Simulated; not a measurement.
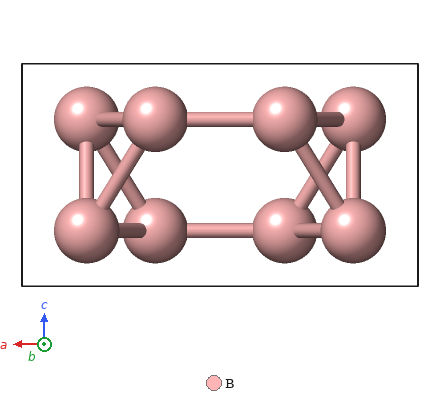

B (Cmcm, No. 63): the geometry relaxed with DFT PBE, scalar-relativistic, plane waves, PAW; the starting structure was generated, so it need not be a known form of this composition.

```
CELL_PARAMETERS angstrom
5.30596 0.00000 0.00000
0.00000 3.32726 0.00000
0.00000 0.00000 2.98321
ATOMIC_POSITIONS crystal
B 0.66332 0.15149 0.25000
B 0.66332 0.84851 0.75000
B 0.33668 0.15149 0.25000
B 0.33668 0.84851 0.75000
B 0.16332 0.65149 0.25000
B 0.16332 0.34851 0.75000
B 0.83668 0.65149 0.25000
B 0.83668 0.34851 0.75000
```

### What will a HAADF-like image along [010] show? Simulated incoherent Z contrast: every atom adds Z^1.7 spread by a probe of 0.56 Å full width; channelling and multiple scattering are left out. The probe carries 15 % of its weight in a tail 2.5 times as wide. The display is stretched by a gamma of 0.65; percentages refer to the linear signal. Shot noise was added.

The columns repeat on a rectangular net of 1.49 × 2.65 Å (plane group p2mm). All columns are alike (B). The shortest distance between visible columns is 0.92 Å in projection. Along the beam the structure repeats every 3.33 Å (by the cell; the image doesn't show it).

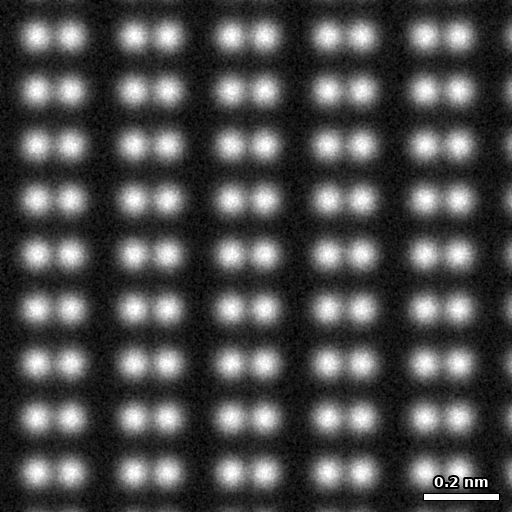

The simulated image.

The PBE cell relaxation behind this (4 atoms in its input) took 89 s of wall time on one thread (processor not recorded). The program was a development build.
